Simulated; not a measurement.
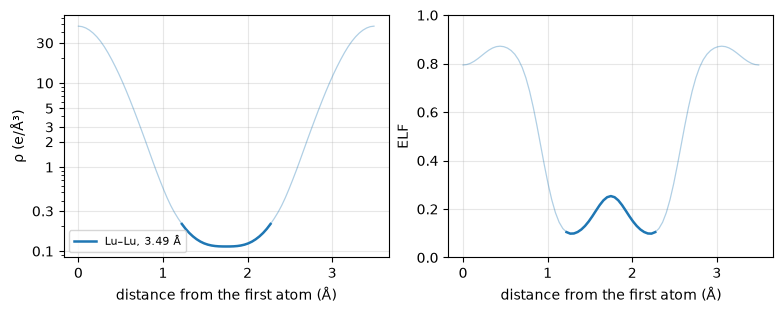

The picture shows: Lu. Valence charge density (pseudo) and ELF along straight lines between neighbouring atoms. Thin, pale parts lie inside the atomic spheres.

Space group Fm-3m; set up as Lu, fcc; a generated structure, not necessarily the stable one; a base cell at its own volume; computed without spin polarisation.

Level of theory: DFT, revPBE, plane waves (420 eV) with PAW, scalar-relativistic.

Core electrons are frozen (PAW), and the valence fields are smoothed inside the atomic spheres.

Input

```
crystal:
  lattice:
    - [0.0, 2.4712062923, 2.4712062923]
    - [2.4712062923, 0.0, 2.4712062923]
    - [2.4712062923, 2.4712062923, 0.0]
  atoms:
    - { symbol: Lu, position: [0.0, 0.0, 0.0] }
hamiltonian:
  xc: revpbe
  pseudopotentials:
    kind: paw
    paw:
      Lu: "pseudopotentials/Lu.paw"
basis:
  ecutwfc: 420
  fft_grid_basis: typed
kpoints:
  mp_grid: { grid: [12, 12, 12], shift: [0, 0, 0] }
magnetization:
  spin_polarized: false
scf:
  occupations: { method: fermi_dirac, width: 0.1 }
  lower_state_search: "off"
output:
  stress: true
  write_density: true
  write_potential: true
  elf: true
  volumetric_format: npy
```

Below, planes, directions and counts refer to the conventional cell (a = 4.94 Å, b = 4.94 Å, c = 4.94 Å, α = 90.00°, β = 90.00°, γ = 90.00°).

What can be read from the curves?

Lu–Lu (3.49 Å): ρ at the midpoint is about 0.11 e/Å³; the ELF is about 0.25 at the midpoint: no localised pair shows between them.

Timing: the revPBE equation of state behind this took 2.3 s (wall time) on 2 threads (processor not recorded). The program was a development build.
